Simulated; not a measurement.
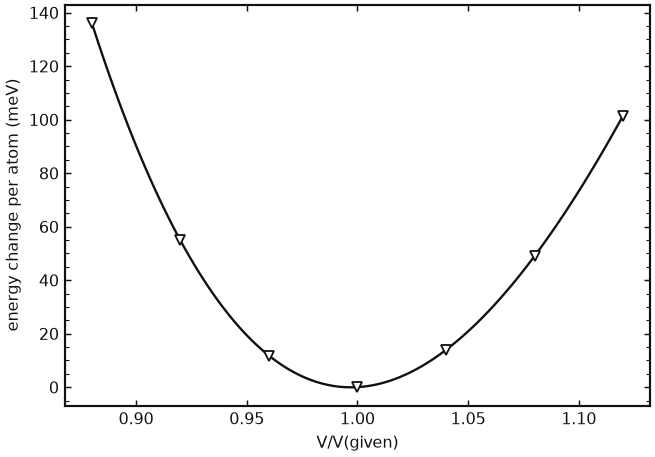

Plotted: energy change per atom against V/V(given).

Method: plane-wave DFT, scalar-relativistic PAW made under PBE with cores redone for the functional, no dispersion; the given relaxed cell is scaled uniformly, energy at zero smearing counts from the unscaled cell, pressure at the given Fermi-Dirac smearing is positive in compression. Level: LDA, no spin polarisation.

### For which of these solids was it computed?
A. V, P6/mmm (No. 191), 12.7 Å³/atom
B. C, Fm-3m (No. 225), 6.9 Å³/atom
C. Ir, P6_3/mmc (No. 194), 13.9 Å³/atom

A, V: energy change per atom from 0 meV to 136 meV, V0 12.69 Å³/atom, B0 204 GPa. The others give: Ir, energy change per atom from 0 meV to 319 meV, V0 13.86 Å³/atom, B0 404 GPa; C, energy change per atom from 0.00 meV to 64.90 meV, V0 6.857 Å³/atom, B0 178 GPa.

Cost: 21 timed runs behind this needed 0.77 to 5.2 s of wall time each (median 1.2 s), on 2 threads of Arm Neoverse N1 (where recorded). Some hosts were shared with other jobs. The program was a development build.
